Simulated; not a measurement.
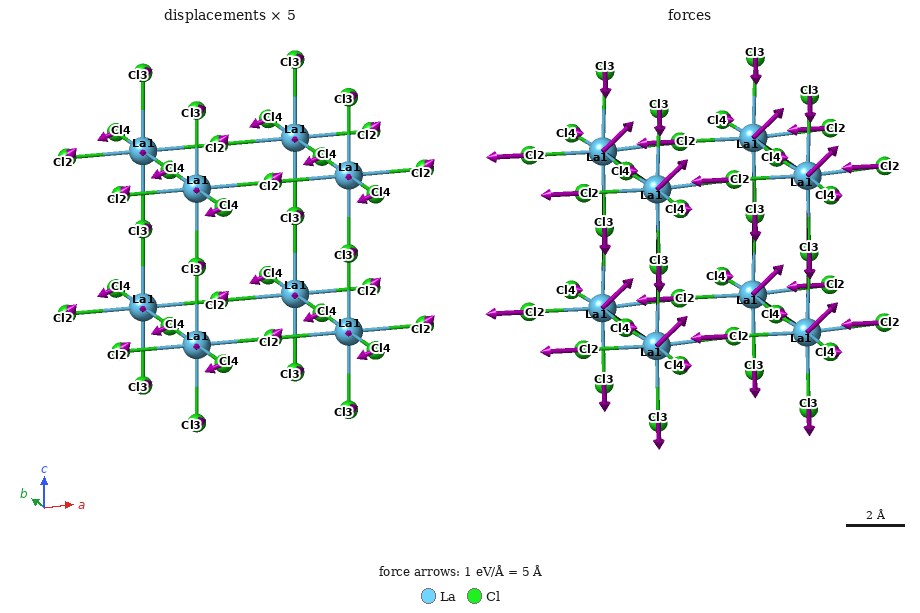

Left: a crystal of LaCl$_{3}$ (built on the ReO3 type), with purple arrows for the displacements applied to it (without the part that the change of the cell carries along). Right: the displaced structure with the computed forces. Besides, the cell is strained by +0.3 % roughly along [1 1 3], −0.3 % along [2 −3 0], −1.8 % along [3 2 −1] (volume −1.8 %). A ball-and-stick model of the cell of the calculation, seen slightly off an axis.

Level of theory: DFT PBE, scalar-relativistic, plane waves, PAW. Settings: plane-wave cutoff 420 eV; k-point mesh 6 × 6 × 6; occupations gaussian; smearing width 0.05 eV; no spin polarisation.

Q: Where do the forces point?

A: Atoms are displaced by up to 0.15 Å (root mean square over those that move 0.10 Å) relative to the cell: Cl4 0.15 Å roughly along [−3 1 −1], La1 0.04 Å along [0 1 −3]. No relaxation follows. Energy change: +7.0 meV per atom. Pressure: 0.0 GPa before, 0.6 GPa after. The principal stresses (compression positive) are 1.2 GPa along a, 0.5 GPa along b, 0.1 GPa along c. The largest forces, 0.32 eV/Å, act on La1 and Cl2; on Cl2 it points along −a. The forces point partly back along the displacements (cosine −0.35). Near-neighbour distances before and after: Cl–La 2.795 → 2.711 to 2.856 Å. The space group (tolerance 0.01 Å) goes from Pm-3m (No. 221) to P1 (No. 1).

Cost: of two timed runs behind this (PBE single point; inputs of 4 atoms), the shorter took 2.1 s of wall time and the longer 16 s, on 2 threads of Arm Neoverse V2. Launch command: `dft run input.yaml --threads 2 --pin off --max-ram 2662MiB --backend cpu --events-out ev --progress --plain --runs-dir out`. The hosts were shared, and the program was a development build.
